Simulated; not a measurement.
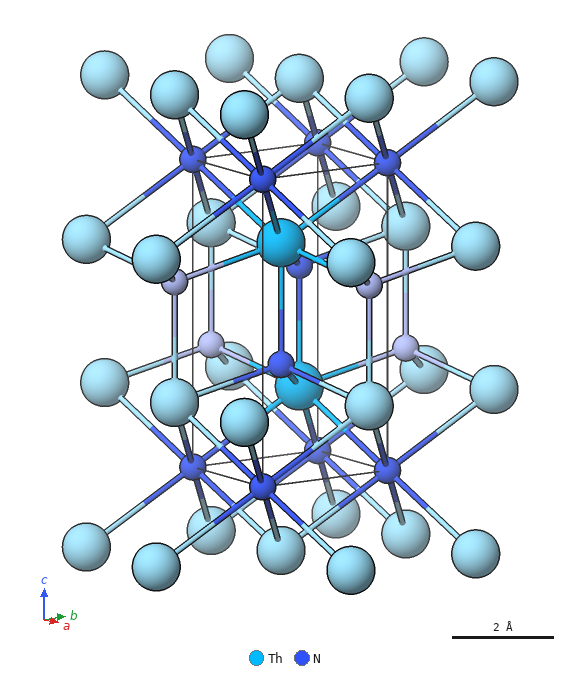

An orthographic ball-and-stick view of the structure, slightly off an axis. Thin lines show the unit cell, with boundary atoms drawn in all their periodic places. Atoms of adjacent cells appear where they bond to atoms in the box, in fainter colours.

The box has a = 3.92 Å, b = 3.92 Å, c = 6.14 Å, α = 90.00°, β = 90.00°, γ = 120.00°.

A stick is drawn for N–Th up to 2.98 Å (cut-off distances).

**Work out the formula from the picture.**

Th2N3. The cell holds 2 Th, 3 N, counting shared atoms by their share.

**What does the coordination shell of Th look like?**

Each Th has seven N at about 2.4 to 2.7 Å.

**Describe the bonded network.**

The bonds build a three-dimensional framework.

Starting structure: a structure type known for this compound. The cell was then strained or its atoms displaced on purpose. A calculation with the program used it as input.

The PBE single point behind this (5 atoms in its input) took 3.5 s (wall time) on 4 threads of Arm Neoverse V2, with a peak memory of 0.4 GiB. The host was shared, so the time is rough. The program was a development build.
